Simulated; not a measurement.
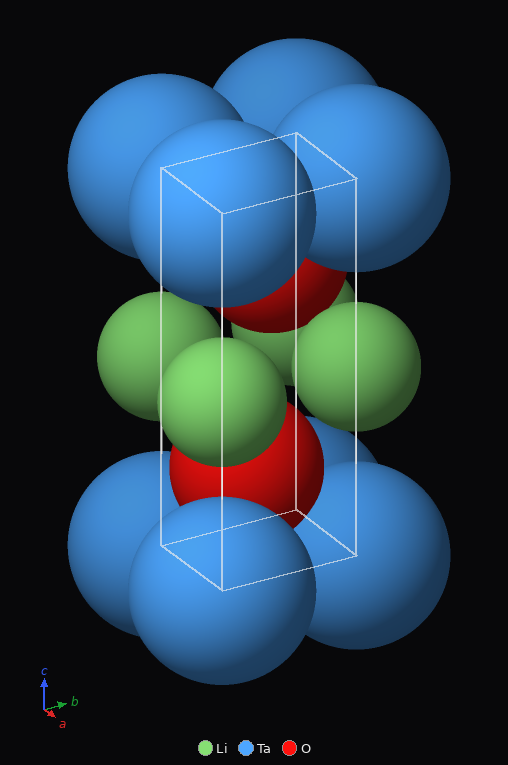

Space-filling model, viewed slightly off an axis. The lines enclose the conventional unit cell; boundary atoms appear with their images. Cell: a = 2.85 Å, b = 2.85 Å, c = 5.57 Å, α = 90.00°, β = 90.00°, γ = 120.00°.

The structure was taken from a structure type filled with these elements by a generator (whether the compound takes this form wasn't checked). Earlier steps of the study may have refined or changed the cell and positions. It was run through an electronic-structure code as a DFT input.

> In words:

The formula is LiTaO$_{2}$. Space group P-3m1 (No. 164), lattice primitive hexagonal. One cell contains 1 Li, 1 Ta, 2 O, 4 atoms in all. Li is linked to six O in a distorted octahedral arrangement at about 2.1 Å. O bonds to three Li and three Ta in a trigonal prismatic arrangement (about 2.1 Å to Li, 2.2 Å to Ta).

Run with DFT PBE, scalar-relativistic, plane waves, PAW and these settings: a kinetic-energy cutoff of 420 eV, k-points on an 18×18×8 grid, Gaussian smearing of 0.1 eV, no spin polarisation.

> What is the band gap, if any?

No gap: in this calculation bands cross the Fermi level.

> What charge does Bader's analysis assign to each element?

Li +0.89 e; Ta +1.79 e; O -1.34 e.

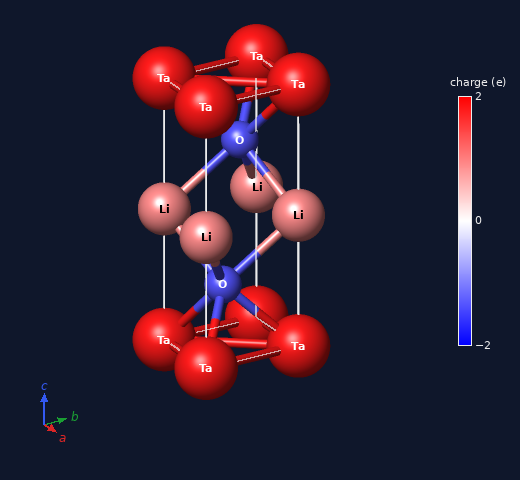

The atoms coloured by those charges. The run's cell of 4 atoms is drawn.

> Is the structure in equilibrium?

Yes. All forces vanish to within 0.01 eV/Å. The pressure is 0.0 GPa, close to zero.

Time and hardware: the PBE single point behind this (4 atoms in its input) took 69 s of wall time on one thread of Arm Neoverse V1, with a peak memory of 0.53 GiB. Launch command: `dft run input.yaml --threads 1 --pin off --max-ram 2048MiB --backend cpu --events-out ev --progress --plain --runs-dir out`. The host was shared, and the program was a development build.
